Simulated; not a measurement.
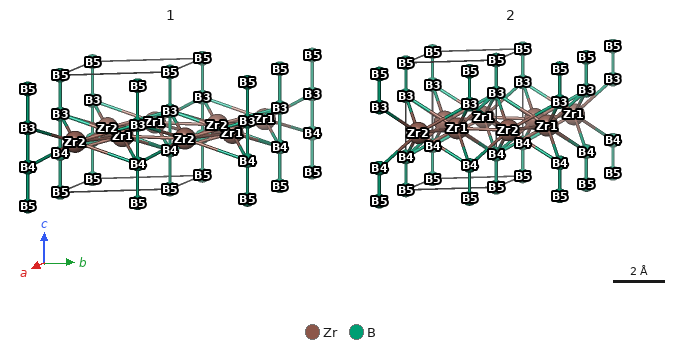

Two geometries of crystalline Zr$_{2}$B$_{3}$ (a generated structure, set up in P6/mmm) (coarse preliminary run), drawn at one scale. One is the start of a relaxation, the other its converged end. The picture is a ball-and-stick view of the cell of the calculation, repeated 2 × 2 × 1 with one cell outlined, seen slightly off an axis.

These are results of DFT PBE, scalar-relativistic, plane waves, PAW, not measurements. (plane-wave cutoff 420 eV; k-point mesh 6 × 6 × 4; occupations gaussian; smearing width 0.1 eV; no spin polarisation; cell and atoms relaxed; force threshold 0.04 eV/Å; at most 70 steps)

Question: Which of the two is the end point?

Answer: Structure 1 is the relaxed one. After 7 accepted moves (9 points after the start) the energy has fallen by 1923 meV per atom. The largest force component goes from 11 to 0.0036 eV/Å. Pressure: 86.02 GPa at the start and 0.13 GPa at the end. At 2 points the geometry stayed and the basis and grid were re-selected for the new cell (energy shift of 20.6 meV per atom at most each time). The largest moves relative to the cell, 0.34 Å, are those of B3 and B4. B3 goes along −c. Zr stays in place. Cell: a = b 3.696 → 4.502 Å (+21.8 %), c 5.111 → 4.708 Å (−7.9 %). Volume +36.7 %. Among the contacts that change: B3–B4 2.458 → 1.581 Å, Zr1–Zr2 2.134 → 2.599 Å, Zr1–B3 2.463 → 2.717 Å, B3–B5 1.327 → 1.564 Å. New near contacts form, among them: B3–B4 (2.46 → 1.58 Å). The space group stays P6/mmm (No. 191).

The PBE cell relaxation behind this (5 atoms in its input) needed 32 s of wall time on one thread of Intel Xeon at 2.7 GHz, with a peak memory of 0.39 GiB. Command: `dft run input.yaml --threads 1 --pin off --max-ram 2560MiB --backend cpu --events-out ev --progress --plain --runs-dir out`. The host was shared with other jobs. The program was a development build.
